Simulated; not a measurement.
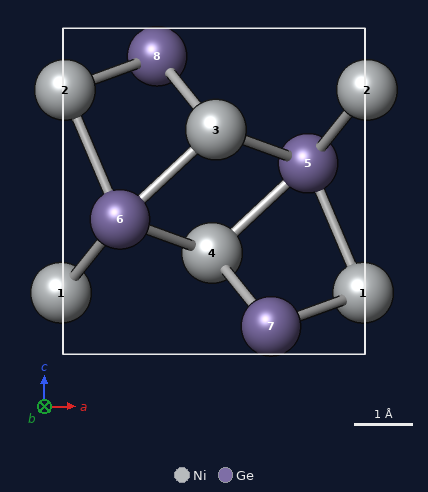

Figure 1. The starting structure (ball-and-stick view of the cell of the calculation, along the b axis; atoms are numbered from 1 in the order of the input). Near neighbours in the crystal (not all of them lie inside the picture): Ni has 6 Ge at 2.29 to 2.46 Å; Ge has 2 Ge at 2.78 Å and 6 Ni at 2.29 to 2.46 Å.

# NiGe: geometry relaxation (part 1 of 2)

- system: NiGe (Pnma, 8 atoms in the cell)
- method: DFT, PBE, plane-wave PAW, default files, scalar-relativistic, spin-polarised

Its volume is 0.94 times that of the source entry. It belongs to a series of runs on one base structure; here: volume scaled by 0.94, ions relaxed. Figures and captions count atoms from 1; the log counts them from 0 in places.

**What the program printed**
```
Warning: output.stress: scf.convergence.dr2_threshold = 1e-7 eV (the SCF's general default) is looser than the 8e-10 eV advised for a printed stress (1e-10 eV for each atom of the cell: 8). What an SCF threshold leaves in a stress goes as its square root, and in the free energy as the threshold itself, and one threshold admits the most on a small cell: of the crystals measured, under no hybrid functional and no lock of the moments, on runs that ended without the residual-converged pass, on stresses that held no estimate of that error, the worst erred by over 100 MPa in a component at 1e-7 eV an atom and by under 5 at 1e-10. Every solve of this run answers to scf.convergence.dr2_threshold, and the tensor of one is reported: a single SCF on the reported geometry and on this run's grids (its basis.xc_grid and basis.ecutrho_ratio typed), with scf.convergence.dr2_threshold at 8e-10 eV or tighter, prints it and tightens no other solve. Else set scf.convergence.dr2_threshold to 8e-10 eV or tighter. The threshold is an SCF's pass mark: one that does not reach it within its budget of iterations ends unconverged, or closes short of it on a stop that the run arms, and scf.convergence.dr2_threshold's page says what that costs each kind of run
Engine: dft, x86_64-unknown-linux-gnu
Pseudopotentials: kind: paw
Pseudopotential: Ni, paw, valence charge 18, recommended cutoff 420 eV (normal), Ni.paw
Pseudopotential: Ge, paw, valence charge 14, recommended cutoff 420 eV (normal), Ge.paw
Functional definition: PBE
  parameter kappa = 0.804
  parameter beta = 0.06672455060314922
  exchange = pbe_x(kappa = kappa, mu = beta*pi^2/3)
  correlation = pbe_c(beta = beta)
Crystal: 8 atoms, lattice volume = 100.759 Å³
Basis set: ecut = 420 eV, 1957 PW (Γ), exchange–correlation on 72×48×80 points (8 copies of the dense FFT grid, shifted against one another)
Bands: 81, of which v1, the nominal top of the filled ones, is band 64 counted from 1 (63 counted from 0)
Symmetry: 8 space group operations
Space group: Pnma (ITA 62), of the structure as read, at distance tolerance 4.7e-5 Å
Magnetic group: BNS 62.441 (UNI 539), of the structure as read, at distance tolerance 4.7e-5 Å
k-points: 200 of 1008
Non-local potential: Ni, projectors of the file, l = 0: 3, l = 1: 2, l = 2: 3, l = 3: 1
Non-local potential: Ge, projectors of the file, l = 0: 2, l = 1: 2, l = 2: 3, l = 3: 1
PAW form: soft (Blöchl's): semilocal exchange-correlation on the pseudo side does not see the compensation charge
PAW one-centre angular grid: Ni, 590 points (default); XC on 64 Gauss nodes
PAW one-centre angular grid: Ge, 590 points (default); XC on 64 Gauss nodes
Initial density: superposition of atomic densities (chi_scale 0.1, normalization cell)
Starting moments: Σ|m| = 6 μB on 4 of 8 sites
Initial wavefunctions: pseudopotential atomic-orbital guess
Functional: x = pbe(κ = 0.804, μ = 0.2195149727645171), c = pbe(β = 0.06672455060314922)
iter 1 solved again at ethr=1.30e-3 eV; its pass at ethr=3.10e-3 eV (dr2=1.66e0 eV) is discarded
SCF iter   1: F=—  HF=-40531.624724 eV  |F-HF|=—  |Δ(HF+E_count)|=         —  Δρ=7.74e-2 (↑7.74e-2 ↓4.70e-2)  dr2=1.67e0  dr2_m=3.08e0  M=2.407 μB ∫|m|=3.732 μB  β_m=0.30  ethr=1.30e-3  ⟨swp⟩=1.6  Hψ=143072  notcnv=0
Mixer restart at iter 1: flushing history
preconditioner: auto → Kerker (q_TF=auto, 2.839 Å⁻¹)  [metal: Δε(μ)=0.008 eV  Ē_g=17.949 eV  σ=0.050 eV  W_gap=0.04  n_scr=38 (ndim 8)  ℏωp=36.2 eV  f_vac=0.000  D(μ)=3.37/eV (n_scr^D=22)]
spin=Collinear: Kerker preconditioning applied to the charge; magnetization (m = ρ↑ − ρ↓) channel mixes plain (no charge-response kernel on spin).
SCF iter   2: F=—  HF=-40532.892701 eV  |F-HF|=—  |Δ(HF+E_count)|=    1.27e0  Δρ=7.33e-2 (↑4.32e-2 ↓7.33e-2)  dr2=1.64e0  dr2_m=2.91e0  M=1.878 μB ∫|m|=3.050 μB  β_m=0.65  ethr=1.30e-3  ⟨swp⟩=2.0  Hψ=46544  notcnv=0
SCF iter   3: F=—  HF=-40538.400717 eV  |F-HF|=—  |Δ(HF+E_count)|=    5.51e0  Δρ=6.05e-2 (↑3.38e-2 ↓6.05e-2)  dr2=1.51e0  dr2_m=1.96e0  M=1.068 μB ∫|m|=2.031 μB  β_m=0.29  ethr=1.28e-3  ⟨swp⟩=2.4  Hψ=50038  notcnv=0  defer=3272
SCF iter   4: F=—  HF=-40540.177407 eV  |F-HF|=—  |Δ(HF+E_count)|=    1.78e0  Δρ=3.77e-2 (↑2.75e-2 ↓3.77e-2)  dr2=5.93e-1  dr2_m=9.30e-1  M=0.613 μB ∫|m|=1.316 μB  β_m=0.71  ethr=1.18e-3  ⟨swp⟩=2.0  Hψ=39872  notcnv=0  defer=3429
SCF iter   5: F=—  HF=-40540.509618 eV  |F-HF|=—  |Δ(HF+E_count)|=   3.32e-1  Δρ=2.54e-2 (↑1.43e-2 ↓2.54e-2)  dr2=9.49e-1  dr2_m=3.72e-2  M=-0.151 μB ∫|m|=0.260 μB  β_m=0.86  ethr=4.63e-4  ⟨swp⟩=3.0  Hψ=61188  notcnv=0  defer=3364
SCF iter   6: F=—  HF=-40540.890144 eV  |F-HF|=—  |Δ(HF+E_count)|=   3.81e-1  Δρ=1.76e-2 (↑1.21e-2 ↓1.76e-2)  dr2=5.73e-1  dr2_m=8.35e-3  M=-0.064 μB ∫|m|=0.135 μB  β_m=0.91  ethr=4.63e-4  ⟨swp⟩=3.0  Hψ=59789  notcnv=0  defer=3345
SCF iter   7: F=—  HF=-40540.882825 eV  |F-HF|=—  |Δ(HF+E_count)|=         —  Δρ=7.26e-3 (↑1.72e-3 ↓7.26e-3)  dr2=5.67e-2  dr2_m=7.74e-3  M=-0.002 μB ∫|m|=0.027 μB  β_m=0.91  ethr=4.48e-4  ⟨swp⟩=2.0  Hψ=41265  notcnv=0  defer=3345
Mixer restart at iter 7: flushing history
SCF iter   8: F=—  HF=-40540.922779 eV  |F-HF|=—  |Δ(HF+E_count)|=   4.00e-2  Δρ=8.93e-3 (↑8.93e-3 ↓7.88e-3)  dr2=1.50e-1  dr2_m=2.80e-4  M=-0.000 μB ∫|m|=0.008 μB  β_m=0.91  ethr=4.43e-5  ⟨swp⟩=2.1  Hψ=66493  notcnv=0  defer=3352
SCF iter   9: F=—  HF=-40540.881737 eV  |F-HF|=—  |Δ(HF+E_count)|=   4.10e-2  Δρ=1.92e-3 (↑1.51e-3 ↓1.92e-3)  dr2=8.93e-3  dr2_m=4.14e-5  M=-0.000 μB ∫|m|=0.005 μB  β_m=0.83  ethr=4.43e-5  ⟨swp⟩=2.0  Hψ=61655  notcnv=0  defer=3346
SCF iter  10: F=—  HF=-40540.880045 eV  |F-HF|=—  |Δ(HF+E_count)|=   1.69e-3  Δρ=1.53e-4 (↑6.78e-5 ↓1.53e-4)  dr2=4.99e-5  dr2_m=5.66e-6  M=0.000 μB ∫|m|=0.001 μB  β_m=0.92  ethr=6.98e-6  ⟨swp⟩=2.0  Hψ=39657  notcnv=0  defer=3352
SCF iter  11: F=—  HF=-40540.880047 eV  |F-HF|=—  |Δ(HF+E_count)|=   1.28e-6  Δρ=2.21e-4 (↑2.21e-4 ↓1.92e-4)  dr2=1.00e-4  dr2_m=2.05e-7  M=0.000 μB ∫|m|=0.000 μB  β_m=0.93  ethr=3.89e-8  ⟨swp⟩=2.0  Hψ=58075  notcnv=0  defer=3352
SCF iter  12: F=—  HF=-40540.880029 eV  |F-HF|=—  |Δ(HF+E_count)|=   1.79e-5  Δρ=7.92e-5 (↑7.92e-5 ↓6.02e-5)  dr2=1.05e-5  dr2_m=9.15e-8  M=-0.000 μB ∫|m|=0.000 μB  β_m=0.88  ethr=3.89e-8  ⟨swp⟩=2.0  Hψ=39273  notcnv=0  defer=3352
SCF iter  13: F=-40540.880024 eV  HF=-40540.880026 eV  |F-HF|=1.29e-6  |Δ(HF+E_count)|=   2.95e-6  Δρ=2.33e-5 (↑2.33e-5 ↓1.77e-5)  dr2=8.70e-7  dr2_m=8.43e-9  M=-0.000 μB ∫|m|=0.000 μB  ethr=7.81e-9  ⟨swp⟩=6.1  Hψ=216803  notcnv=0
WARN: the starting moments were not kept: the SCF closed with an absolute magnetisation of 8.2e-5 μB, where they sum to 6 μB in size (4 sites). That is at most 0.1 of that sum. Measured as dr2_m measures the in/out step, that magnetisation stands 2.1e-9 eV from none, at or under the dr2_threshold of 1.0e-5 eV: it is no larger than a step whose dr2_m would equal this threshold. The system may hold no moment; this SCF shows only that its start led to no more than that. To try another start: raise the starting moments (crystal.atoms[].spin, magnetization.per_species, magnetization.initial_magnetization, or on a non-collinear deck that types none of these the spinor_matrix: blocks that start its atoms; where the total moment is fixed, keep their sum and leave initial_magnetization as it is; typed ones take the place of any that the run laid by itself, positive ones on a crystal's lanthanoids without a Hubbard term where scf.initial_density.shell_occupations: [] is typed) or, if the notice of its spin-set hold's release reads "site moments contracting" or "site moments show no strong build", lengthen the hold (scf.mixing.spin_hold: { on: { confirm: 4 } }). Each may lead to a state that holds a moment. A second SCF, from the converged charge density, with the starting moments and any scf.initial_density.shell_occupations laid on it anew, would have followed, and was not run: the deck does not ask for one (magnetization.retry_lost_moments is false, the default). To let it run, set magnetization.retry_lost_moments: true and run the deck again, where that key's refused combinations let it; where memory then withholds it, that run's warning says so.
SCF 1 converged in 13 iterations: F = -40540.880024 eV  dr2 = 8.70e-7
  greatest PAW one-centre occupation: 1.001 electrons in one spin orbital (limit 2), on the Ni atom at site 3 (counted from 0), in its partial waves of l = 1
relax step   1: F+E_penalty+E_count = -40540.88002439 eV  Δ(F+E_penalty+E_count) = +0.000e0 eV  max|allowed force component| = 1.179e-1 eV/Å  Δτ_max = 0.0000 Å  (13 SCF iters, dr2 threshold 1.00e-5 eV, accepted)
Initial density: handed on by an earlier stage of this run
Starting moments: Σ|m| = 6 μB on 4 of 8 sites; this step starts from the density that it was given
Initial wavefunctions: those handed on with the density
iter 1 solved again at ethr=1.30e-6 eV; its pass at ethr=3.10e-3 eV (dr2=1.67e-3 eV) is discarded
SCF iter   1: F=—  HF=-40540.878596 eV  |F-HF|=—  |Δ(HF+E_count)|=         —  Δρ=4.58e-3 (↑4.00e-3 ↓4.58e-3)  dr2=1.55e-3  dr2_m=1.62e-2  M=0.000 μB ∫|m|=0.009 μB  β_m=0.65  ethr=1.30e-6  ⟨swp⟩=2.0  Hψ=99861  notcnv=0  defer=3350
preconditioner: auto → Kerker (q_TF=auto, 2.507 Å⁻¹)  [metal: Δε(μ)=0.002 eV  Ē_g=18.570 eV  σ=0.050 eV  W_gap=0.01  n_scr=30 (ndim 8)  ℏωp=36.2 eV  f_vac=0.000  D(μ)=1.94/eV (n_scr^D=8)]
spin=Collinear: Kerker preconditioning applied to the charge; magnetization (m = ρ↑ − ρ↓) channel mixes plain (no charge-response kernel on spin).
SCF iter   2: F=—  HF=-40540.886357 eV  |F-HF|=—  |Δ(HF+E_count)|=   7.76e-3  Δρ=1.61e-3 (↑1.46e-3 ↓1.61e-3)  dr2=4.57e-4  dr2_m=1.97e-3  M=0.000 μB ∫|m|=0.004 μB  β_m=0.64  ethr=1.21e-6  ⟨swp⟩=2.0  Hψ=58017  notcnv=0  defer=3350
SCF iter   3: F=—  HF=-40540.887751 eV  |F-HF|=—  |Δ(HF+E_count)|=   1.39e-3  Δρ=5.69e-4 (↑5.66e-4 ↓5.69e-4)  dr2=6.67e-4  dr2_m=7.39e-6  M=0.000 μB ∫|m|=0.001 μB  β_m=0.50  ethr=3.57e-7  ⟨swp⟩=2.0  Hψ=59218  notcnv=0  defer=3350
SCF iter   4: F=—  HF=-40540.887460 eV  |F-HF|=—  |Δ(HF+E_count)|=   2.91e-4  Δρ=9.18e-5 (↑7.20e-5 ↓9.18e-5)  dr2=2.06e-5  dr2_m=1.22e-6  M=0.000 μB ∫|m|=0.001 μB  β_m=0.75  ethr=3.57e-7  ⟨swp⟩=2.0  Hψ=56454  notcnv=0  defer=3350
SCF iter   5: F=—  HF=-40540.887472 eV  |F-HF|=—  |Δ(HF+E_count)|=   1.20e-5  Δρ=3.47e-5 (↑3.47e-5 ↓3.43e-5)  dr2=4.58e-6  dr2_m=3.63e-9  M=0.000 μB ∫|m|=0.000 μB  β_m=0.87  ethr=1.61e-8  ⟨swp⟩=2.0  Hψ=43164  notcnv=0  defer=3350
SCF iter   6: F=—  HF=-40540.887473 eV  |F-HF|=—  |Δ(HF+E_count)|=   1.01e-6  Δρ=1.47e-5 (↑1.47e-5 ↓1.46e-5)  dr2=9.40e-7  dr2_m=8.68e-10  M=-0.000 μB ∫|m|=0.000 μB  β_m=0.94  ethr=3.57e-9  ⟨swp⟩=2.0  Hψ=40567  notcnv=0  defer=3350
SCF iter   7: F=—  HF=-40540.887473 eV  |F-HF|=—  |Δ(HF+E_count)|=   1.96e-8  Δρ=2.56e-6 (↑2.56e-6 ↓2.55e-6)  dr2=1.29e-8  dr2_m=8.91e-11  M=0.000 μB ∫|m|=0.000 μB  β_m=0.97  ethr=7.35e-10  ⟨swp⟩=2.0  Hψ=42745  notcnv=0  defer=3350
SCF iter   8: F=-40540.887473 eV  HF=-40540.887473 eV  |F-HF|=2.24e-8  |Δ(HF+E_count)|=   8.05e-9  Δρ=2.79e-6 (↑2.78e-6 ↓2.79e-6)  dr2=2.33e-8  dr2_m=2.43e-13  M=0.000 μB ∫|m|=0.000 μB  ethr=1.01e-11  ⟨swp⟩=5.0  Hψ=170784  notcnv=0
the starting moments were not kept: the SCF closed with an absolute magnetisation of 1.6e-7 μB, where they sum to 6 μB in size (4 sites). That is at most 0.1 of that sum. Measured as dr2_m measures the in/out step, that magnetisation stands 3.9e-15 eV from none, at or under the dr2_threshold of 8.7e-7 eV: it is no larger than a step whose dr2_m would equal this threshold.
SCF 2 converged in 8 iterations: F = -40540.887473 eV  dr2 = 2.33e-8
  greatest PAW one-centre occupation: 1.001 electrons in one spin orbital (limit 2), on the Ni atom at site 1 (counted from 0), in its partial waves of l = 1
relax step   2: F+E_penalty+E_count = -40540.88747332 eV  Δ(F+E_penalty+E_count) = -7.449e-3 eV  max|allowed force component| = 4.810e-2 eV/Å  Δτ_max = 0.0107 Å  (8 SCF iters, dr2 threshold 8.69e-7 eV, accepted)
SCF iter   1: F=—  HF=-40540.882883 eV  |F-HF|=—  |Δ(HF+E_count)|=         —  Δρ=3.93e-3 (↑3.44e-3 ↓3.93e-3)  dr2=1.23e-3  dr2_m=1.19e-2  M=0.000 μB ∫|m|=0.008 μB  β_m=0.65  ethr=8.20e-6  ⟨swp⟩=4.1  Hψ=63092  notcnv=0  defer=3346
preconditioner: auto → Kerker (q_TF=auto, 2.508 Å⁻¹)  [metal: Δε(μ)=0.010 eV  Ē_g=18.563 eV  σ=0.050 eV  W_gap=0.05  n_scr=30 (ndim 8)  ℏωp=36.2 eV  f_vac=0.000  D(μ)=1.95/eV (n_scr^D=8)]
spin=Collinear: Kerker preconditioning applied to the charge; magnetization (m = ρ↑ − ρ↓) channel mixes plain (no charge-response kernel on spin).
SCF iter   2: F=—  HF=-40540.888578 eV  |F-HF|=—  |Δ(HF+E_count)|=   5.69e-3  Δρ=1.38e-3 (↑1.25e-3 ↓1.38e-3)  dr2=3.39e-4  dr2_m=1.45e-3  M=0.000 μB ∫|m|=0.004 μB  β_m=0.64  ethr=9.63e-7  ⟨swp⟩=2.0  Hψ=63179  notcnv=0  defer=3346
SCF iter   3: F=—  HF=-40540.889576 eV  |F-HF|=—  |Δ(HF+E_count)|=   9.99e-4  Δρ=4.67e-4 (↑4.65e-4 ↓4.67e-4)  dr2=4.58e-4  dr2_m=4.34e-6  M=0.000 μB ∫|m|=0.001 μB  β_m=0.50  ethr=2.65e-7  ⟨swp⟩=2.0  Hψ=58369  notcnv=0  defer=3346
SCF iter   4: F=—  HF=-40540.889380 eV  |F-HF|=—  |Δ(HF+E_count)|=   1.97e-4  Δρ=7.75e-5 (↑5.90e-5 ↓7.75e-5)  dr2=1.51e-5  dr2_m=9.09e-7  M=0.000 μB ∫|m|=0.001 μB  β_m=0.75  ethr=2.65e-7  ⟨swp⟩=2.0  Hψ=56450  notcnv=0  defer=3346
SCF iter   5: F=—  HF=-40540.889387 eV  |F-HF|=—  |Δ(HF+E_count)|=   7.22e-6  Δρ=2.99e-5 (↑2.99e-5 ↓2.97e-5)  dr2=3.26e-6  dr2_m=3.77e-9  M=0.000 μB ∫|m|=0.000 μB  β_m=0.86  ethr=1.18e-8  ⟨swp⟩=2.0  Hψ=43000  notcnv=0  defer=3346
SCF iter   6: F=—  HF=-40540.889388 eV  |F-HF|=—  |Δ(HF+E_count)|=   7.56e-7  Δρ=1.36e-5 (↑1.36e-5 ↓1.35e-5)  dr2=7.52e-7  dr2_m=6.35e-10  M=-0.000 μB ∫|m|=0.000 μB  β_m=0.93  ethr=2.55e-9  ⟨swp⟩=2.0  Hψ=40392  notcnv=0  defer=3346
SCF iter   7: F=—  HF=-40540.889388 eV  |F-HF|=—  |Δ(HF+E_count)|=   3.80e-8  Δρ=2.82e-6 (↑2.82e-6 ↓2.81e-6)  dr2=3.06e-8  dr2_m=6.51e-12  M=-0.000 μB ∫|m|=0.000 μB  β_m=0.78  ethr=5.88e-10  ⟨swp⟩=2.0  Hψ=51638  notcnv=0  defer=3346
SCF iter   8: F=-40540.889388 eV  HF=-40540.889388 eV  |F-HF|=3.33e-8  |Δ(HF+E_count)|=   2.63e-8  Δρ=3.90e-6 (↑3.89e-6 ↓3.90e-6)  dr2=3.80e-8  dr2_m=7.87e-11  M=-0.000 μB ∫|m|=0.000 μB  ethr=2.39e-11  ⟨swp⟩=5.5  Hψ=178404  notcnv=0
the starting moments were not kept: the SCF closed with an absolute magnetisation of 2.4e-6 μB, where they sum to 6 μB in size (4 sites). That is at most 0.1 of that sum. Measured as dr2_m measures the in/out step, that magnetisation stands 7.2e-13 eV from none, at or under the dr2_threshold of 1.0e-7 eV: it is no larger than a step whose dr2_m would equal this threshold.
SCF 3 converged in 8 iterations: F = -40540.889388 eV  dr2 = 3.80e-8
relax step   3: F+E_penalty+E_count = -40540.88938764 eV  Δ(F+E_penalty+E_count) = -1.914e-3 eV  max|allowed force component| = 3.107e-3 eV/Å  Δτ_max = 0.0092 Å  (8 SCF iters, accepted)
```

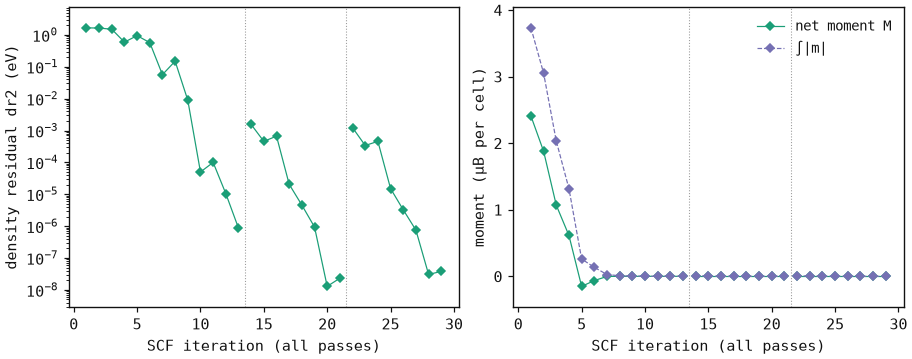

Figure 2. Convergence of the self-consistent field: density residual dr2 and magnetic moment against the SCF iteration. The dotted lines part the SCF passes of the relaxation: geometry steps, rejected trials and re-solves on a re-selected basis. The passes take 13, 8 and 8 iterations. The net moment goes from 2.4 to 0.0 μB per cell, and ∫|m| falls to zero.

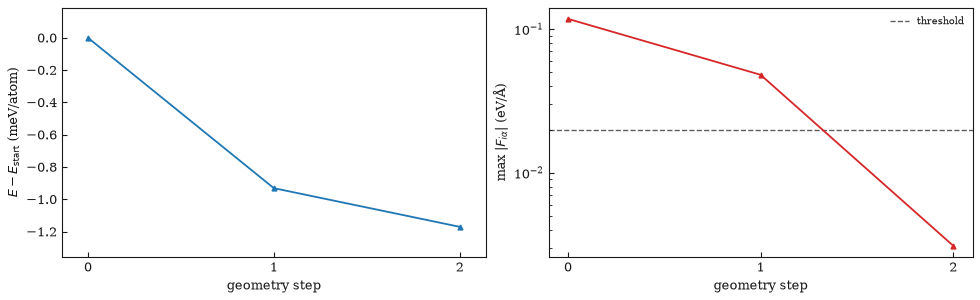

Figure 3. Progress of the relaxation, step by step (the first geometry is step 0 here and step 1 in the log).

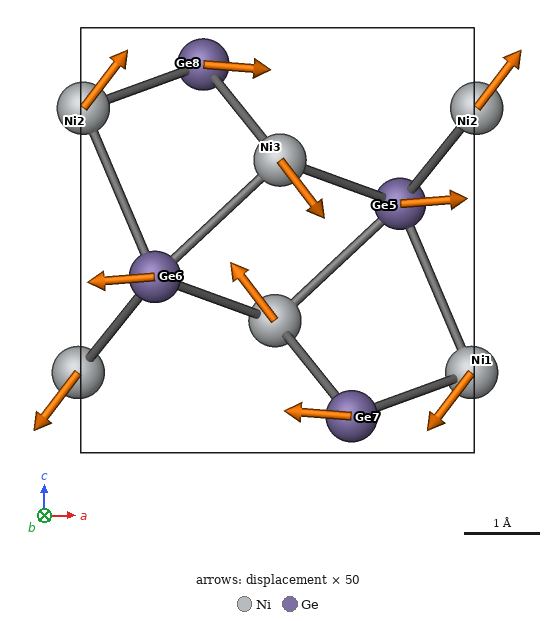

Figure 4. The starting structure with the displacements as orange arrows, magnified 50 times (ball-and-stick view of the cell of the calculation, along the b axis). The energy falls by 1.2 meV per atom in 2 geometry steps. The largest force component goes from 0.12 to 0.0031 eV/Å. The largest moves, 0.020 Å, are those of Ni1, Ni2, Ni3 and Ni4. Largest moves by element: Ni 0.020 Å, Ge 0.018 Å. The cell stays as it was. Distances before and after: Ge5–Ge6 2.780 → 2.755 Å, Ni1–Ge8 2.293 → 2.306 Å, Ni1–Ge6 2.348 → 2.354 Å, Ni1–Ge5 2.456 → 2.460 Å. The space group stays Pnma (No. 62). (Atoms are counted from 1 in the order of the input.)

```
NSCF: frozen V_eff on 200 k-points
the band table was solved once a step of the walk had ended and its energy, with any forces and stress, was formed, with the checks that follow a solve (145164 applications of the Hamiltonian). They found nothing against the state; the energy, forces and stress were not computed again (output.eigenvalues in the input reference)
SCF converged after 8 iterations
Magnetization: -0.0000 μB (64.0000 up, 64.0000 down)
Absolute magnetization: 0.0000 μB (∫|ρ↑−ρ↓|, with the PAW one-centre terms)
Spin contamination: 0.0000 ħ² per cell (⟨S²⟩ above its minimum at these occupations)
Per-site moments (μB) at R_I (Å): [(-3.346124733030193e-8, 0.95109840644678), (-3.3461247255885285e-8, 0.9510984064467806), (-3.3461247287524514e-8, 0.9510984064467806), (-3.346124737638328e-8, 0.9510984064467803), (1.3356284586702468e-8, 0.9510984064467803), (1.3356284642374655e-8, 0.9510984064467806), (1.3356284605193796e-8, 0.9510984064467806), (1.3356284607489851e-8, 0.95109840644678)]
Free energy (F): -40540.889388 eV
Harris-Foulkes:  -40540.889388 eV  (|F-HF|=3.33e-8)
Internal energy: -40540.873030 eV  (E = F + TS)
E sigma→0 (E₀):  -40540.881209 eV
Entropy (-TS):   -0.016357 eV (-2.045 meV/atom)
Fermi energy:    16.840286 eV
--- Per-component energies (eV) ---
  E_band       = -1425.398569
  E_kinetic    = 1599.160356
  E_local      = -22804.464687  (includes V_loc(G=0)·N_el)
  E_nonlocal   = 4225.390305
  E_hartree    = 9817.067328
  E_xc         = -650.894982
  E_vxc        = -708.849544  (∫ρ·V_xc dr)
  E_paw        = -14608.475432  (= ΣΔE_a)
  E_vpaw       = -3370.745450  (= ΣTr[D̂ρ^β])
  E_aug_tail   = 0.003697  (compensation charges beyond the density's cutoff)
  E_ewald      = -18118.659615
  E_smearing   = -0.016357  (= −TS)
  E_closure    = 0.000000  (closes the sum)
  Σ components = -40540.889388   (vs F -40540.889388, Δ=0.00e0)
--- Forces (eV/Å), atoms counted from 1 ---
  atom   1  Ni    -0.00066482     0.00000000    -0.00041017
  atom   2  Ni     0.00066482    -0.00000000     0.00041017
  atom   3  Ni     0.00066482     0.00000000    -0.00041017
  atom   4  Ni    -0.00066482    -0.00000000     0.00041017
  atom   5  Ge    -0.00169503     0.00000000     0.00310665
  atom   6  Ge     0.00169503    -0.00000000    -0.00310665
  atom   7  Ge     0.00169503    -0.00000000     0.00310665
  atom   8  Ge    -0.00169503     0.00000000    -0.00310665
  max |Σ_I F_I| component: 5.20e-18 eV/Å
--- Stress (GPa, compression-positive) ---
       15.058583      -0.000000       0.000000
       -0.000000      14.912759       0.000000
        0.000000       0.000000      13.183597
  P = ⅓ Tr σ = 14.3850 GPa (143.850 kbar)
```

The run behind this (8 atoms in its input) took 8.4 min of wall time on one thread of Intel Xeon Platinum 8488C (Sapphire Rapids), with a peak memory of 2.6 GiB. The command was `dft run input.yaml --threads 1 --pin off --max-ram 3072MiB --backend cpu --events-out ev --progress --plain --runs-dir out`. The host was shared, so the time is rough. The program was a development build.
